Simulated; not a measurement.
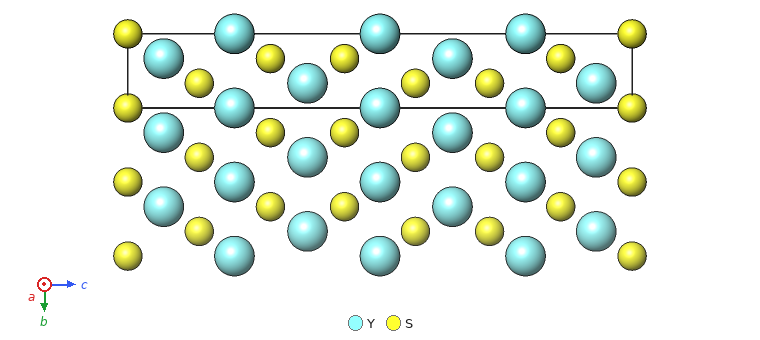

The picture looks along a close-packed row of the hexagonal mesh; c points to the right. Every atom sits on one of the three columns of the mesh; call them A, B, C in the order in which they first turn up. The sequence starts with the first layer at or above the cell's origin.

The compound is YS, taken as the geometry relaxed with DFT PBE, scalar-relativistic, plane waves, PAW; the starting structure was generated, so it need not be a known form of this composition.

Question: Read off the stacking sequence over one period.

Answer: S(A) – Y(B) – S(C) – Y(A) – S(B) – Y(C) – S(B) – Y(A) – S(C) – Y(B) – S(C) – Y(A) – S(B) – Y(C) (14 layers in 22.85 Å).

Question: How are the S layers alone stacked?

Answer: S layers alone: ACBBCCB, a sequence in which some neighbouring layers lie directly above each other.

Question: Which positions between or in the S layers do the other atoms fill?

Answer: Y: five octahedral sites and two trigonal-prismatic sites, counted in one hexagonal cell.

Run time: the PBE cell relaxation behind this (14 atoms in its input) took 5.8 min (wall time) on one thread of Arm Neoverse V1. Command: `dft run input.yaml --threads 1 --pin off --max-ram 2560MiB --backend cpu --events-out ev --progress --plain --runs-dir out`. The host was shared, so the time is rough. The program was a development build.
